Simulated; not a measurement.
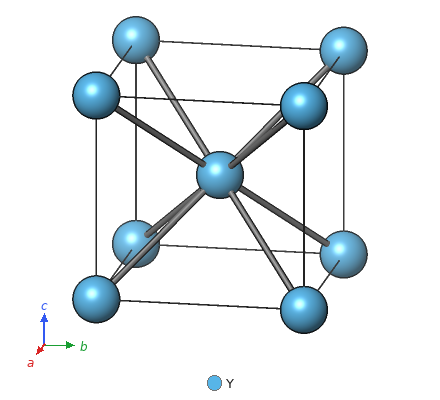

Y (Im-3m, No. 229): the geometry given to an electronic-structure calculation, possibly off equilibrium; the starting structure was generated, so it need not be a known form of this composition.

```yaml
crystal:
  lattice:
    - [4.06622, 0.00000, 0.00000]
    - [0.00000, 4.06622, 0.00000]
    - [0.00000, 0.00000, 4.06622]
  atoms:
    - { symbol: Y, position: [0.00000, 0.00000, 0.00000] }
    - { symbol: Y, position: [0.50000, 0.50000, 0.50000] }
```

What will a HAADF-like image along [001] show? The image is simulated as a sum over atoms of Z^1.7, blurred by a 1.30 Å probe (no channelling). Shot noise was added.

Answer. The columns repeat on a square net with a repeat of 2.88 Å (plane group p4mm). All columns are alike (Y). The shortest distance between visible columns is 2.88 Å in projection. Along the beam the structure repeats every 4.07 Å (by the cell; the image doesn't show it).

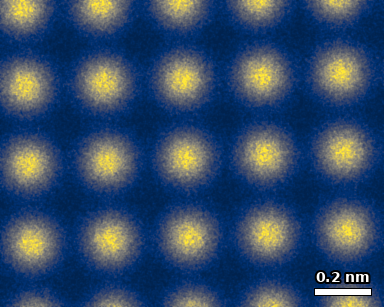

The simulated image.

The r2SCAN single point behind this took 8.3 s (wall time) on 2 threads (processor not recorded). The program was a development build.
